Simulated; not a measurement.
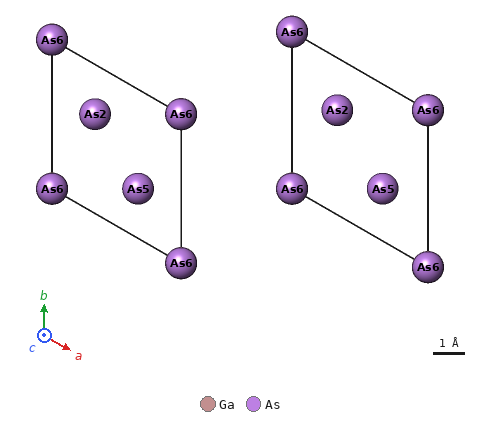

Two geometries of solid GaAs5 (a generated structure, set up in P6/mmm) (coarse preliminary run), drawn at one scale. One is the start of a relaxation, the other its converged end. Style: ball-and-stick. Shown: the cell of the calculation, along the c axis.

Computed with DFT PBE, scalar-relativistic, plane waves, PAW. Settings: plane-wave cutoff 420 eV; k-point mesh 6 × 6 × 4; occupations gaussian; smearing width 0.1 eV; no spin polarisation; cell and atoms relaxed; force threshold 0.04 eV/Å; at most 70 steps.

**Which of the two is the end point?**

The left one is the relaxed one. The largest moves relative to the cell, 0.14 Å, are those of As atoms. Ga stays in place. Cell: a = b 5.229 → 4.966 Å (−5.0 %), c 6.102 → 5.889 Å (−3.5 %). Volume −13.0 %. Near-neighbour distances that change, for instance: As–As 2.863 → 2.474 Å, As–Ga 3.051 → 2.945 Å. The space group stays P6/mmm (No. 191). The energy falls by 167 meV per atom in 4 accepted moves (6 points after the start). Largest force component: 0.81 eV/Å at the start, 0.00053 eV/Å at the end. The pressure goes from −8.87 to 0.01 GPa. The line search rejected the trial step at point 2 of the run, counted from 0. The SCF was repeated once at an unchanged geometry on a basis and grid sized afresh for the cell, which shifted the energy by 0.4 meV per atom at most. The run took 72 s on 1 thread of Intel(R) Xeon(R) Platinum 8259CL CPU @ 2.50GHz (Skylake/Cascade Lake), with other jobs on the host, peak memory 0.54 GiB.
